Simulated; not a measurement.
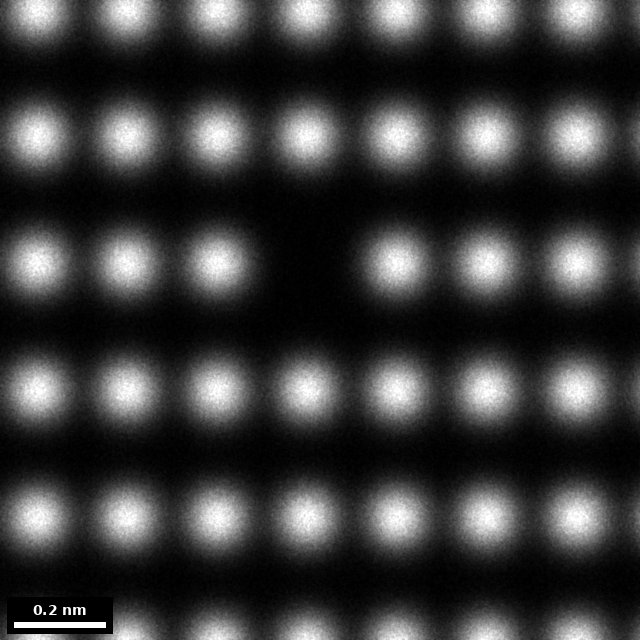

HAADF-like image of Bi (Im-3m, No. 229) along [110]. The image is simulated as a sum over atoms of Z^1.7, blurred by a 1.06 Å probe (no channelling). Shot noise was added.

The sample is 1 repeat (5.6 Å) thick. One point defect was put into the perfect crystal, without relaxing the atoms around it. Brightness is counted from the darkest point of the image. Host structure: the input geometry of an electronic-structure calculation (not necessarily at equilibrium); the starting structure was generated, so it need not be a known form of this composition.

Question: Where is the defect (in Å from the left and the top edge), and what does its contrast suggest?

Answer: At about 7 Å from the left and 6 Å from the top. The column has all but vanished there, which points to a vacancy or a much lighter atom. The column holds 1 atom (Bi) through the sample, and one Bi atom is missing, so its peak vanishes.

Timing: the HSE06 single point behind this took 64 s on 4 threads (processor not recorded). The program was a development build.
